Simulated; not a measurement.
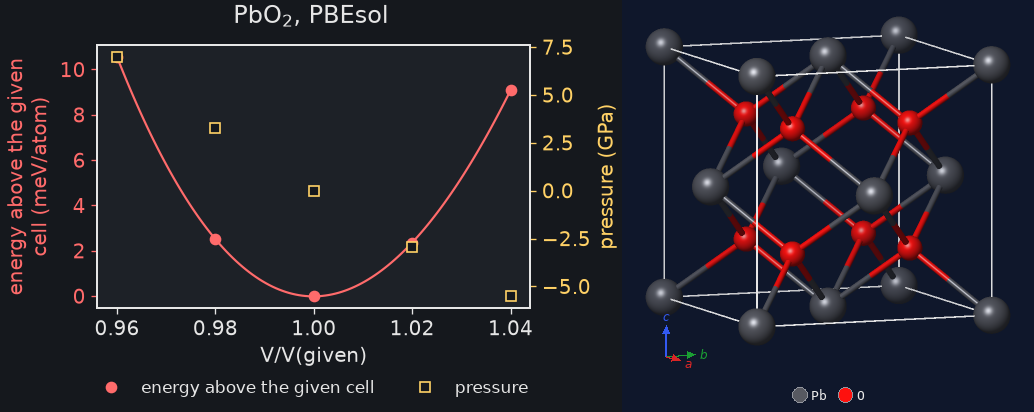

The plot gives the computed energy above the given cell and pressure against V/V(given) for PbO₂, space group Fm-3m (No. 225) (cell built by us, not taken from a database). The conventional cell is drawn beside the plot.

Cell as given: a = 3.769 Å, b = 3.769 Å, c = 3.769 Å, α = 60.00°, β = 60.00°, γ = 60.00°; 3 atoms.

Calculation: plane-wave density functional theory, PAW datasets, Gaussian smearing 0.05 eV: equation of state, the given cell scaled in volume with shape and atoms relaxed at each volume (as far as symmetry leaves them free); third-order Birch-Murnaghan fit. Level: PBEsol, no spin polarisation.

PAW set soft_2; wave cutoff 420 eV; k mesh 10×10×10; symmetry use detected.

V(given) is 12.62 Å³/atom.

Q: How stiff is the solid, and where is its volume at rest?

A: A third-order Birch–Murnaghan fit gives V0 = 12.61 Å³/atom, B0 = 155 GPa and B′ = 5.0.

Q: What does the pressure do across the range?

A: It falls from 7.0 GPa at V/V(given) 0.96 to −5.5 GPa at 1.04, and changes sign near 1.00.

Q: Is there a gap?

A: No, the levels on the k mesh show a metal at every point.

Run times: 5 of the runs behind this (PBEsol single point; inputs of 3 atoms) took 0.78 to 2.1 s of wall time each (median 0.8 s), on 4 threads (processor not recorded). The program was a development build.
